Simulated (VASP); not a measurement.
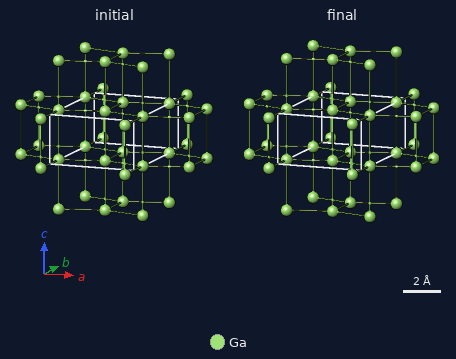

The structure of solid Ga (a generated structure, set up in Cmmm) before (left) and after (right) a relaxation, at one scale.

A ball-and-stick model of the conventional cell (2 times the calculation's cell), seen slightly off an axis. Lengths and directions refer to the drawn axes.

The run lets cell and atoms move.

All numbers below come from VASP, Kohn-Sham DFT of a periodic cell, PBE, VASP PAW PBE potentials, recommended.

Input file:
```
PREC     = Accurate       # precision mode
ENCUT    = 600            # plane-wave cutoff, eV
EDIFF    = 1E-6           # SCF threshold, eV
ISMEAR   = 0              # smearing method
SIGMA    = 0.1            # smearing width, eV
LREAL    = False          # projectors in reciprocal space
LASPH    = True           # aspherical terms in the spheres
NELM     = 100            # most SCF steps
ALGO     = Normal         # electronic algorithm
ISIF     = 3              # what is computed and relaxed
LWAVE    = False          # write WAVECAR
LCHARG   = False          # write CHGCAR
GGA      = PE             # functional
IBRION   = 2              # ionic algorithm
NSW      = 90             # ionic steps
EDIFFG   = -0.04          # ionic threshold
```

Launched with:
```bash
cat potpaw_PBE.64/Ga_d/POTCAR > POTCAR
mpirun -np 1 vasp_std > vasp.out
```

What changed between the two?

Answer. The energy falls by 4.3 meV per atom in 4 geometry steps. Largest force component: 0.041 eV/Å at the start, 0.0018 eV/Å at the end. Pressure: 0.06 GPa at the start and −0.06 GPa at the end. The largest moves relative to the cell, 0.005 Å, are those of Ga atoms. The drawn cell changes as follows: a 4.942 → 4.897 Å (−0.9 %), b 6.602 → 6.574 Å (−0.4 %), c 2.757 → 2.816 Å (+2.1 %); the volume changes by +0.8 %. Some distances before and after: Ga–Ga 2.757 → 2.816 Å, Ga–Ga 2.645 → 2.624 Å, Ga–Ga 2.556 → 2.537 Å. The space group stays Cmmm (No. 65).

Limits of the set-up: the k-point mesh may be coarse for a cell with partly filled bands.

Cost: the PBE cell relaxation behind this (2 atoms in its input) took 27 s of wall time on one MPI rank of Intel Xeon 6975P-C (Granite Rapids). The host was shared with other jobs, which can slow a run.
